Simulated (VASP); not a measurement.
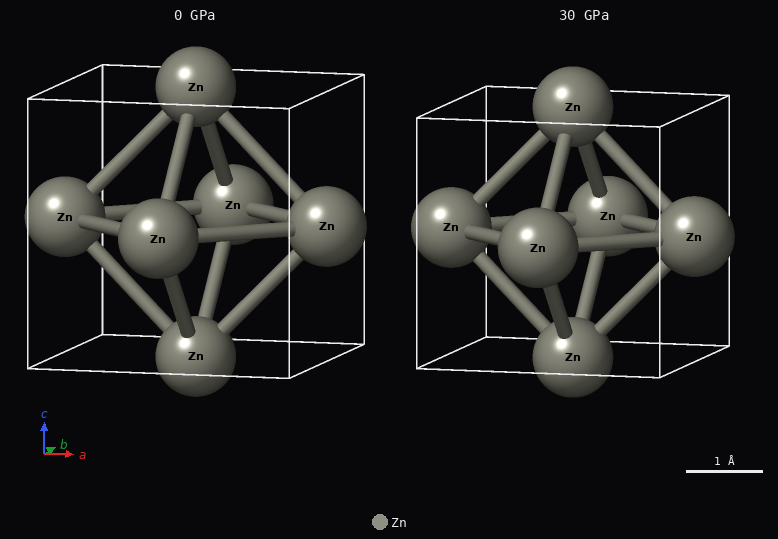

A crystal of Zn (a generated structure, set up in Pm-3m), relaxed (cell and atoms) at several target pressures. The picture shows the first and the last member. Style: ball-and-stick. Shown: the cell of the calculation, slightly off an axis.

Computed with VASP 6.6.1: LDA, VASP PAW LDA potentials, recommended. Settings: plane-wave cutoff 600 eV; k-point mesh 7 × 7 × 7; occupations fermi-dirac; smearing width 0.05 eV; no spin polarisation.

```csv
pressure (GPa),volume (Å³/atom),a (Å)
0,15.813,3.620
2,15.432,3.591
5,?,?
10,14.306,3.501
20,13.372,3.423
30,12.688,3.364
```

One row is withheld. What does the calculation give there?

Murnaghan's form V = V₀(1 + B′P/B₀)^(−1/B′), with V₀ = 15.813 Å³ from the row at zero pressure, fits the other rows with B₀ = 78.6 GPa and B′ = 4.63 (largest miss 0.006 Å³). At 5 GPa it gives 15.813 × (1 + 4.63 × 5/78.6)^(−1/4.63) = 14.955 Å³ per atom. The calculation gives 14.946 Å³/atom (a = 3.553 Å). The estimate is 0.009 Å³/atom too high. From the first member to the last: Zn–Zn 2.560 → 2.379 Å.

The whole series:

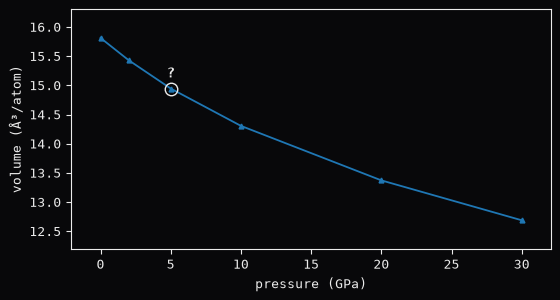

Cost: 6 timed runs behind this (LDA cell relaxation; inputs of 3 atoms) took 28 to 62 s of wall time each (median 30 s), on one MPI rank of Intel Xeon Platinum 8488C (Sapphire Rapids). Launch command: `mpirun -np 1 vasp_std > vasp.out`. The hosts were shared with other jobs.
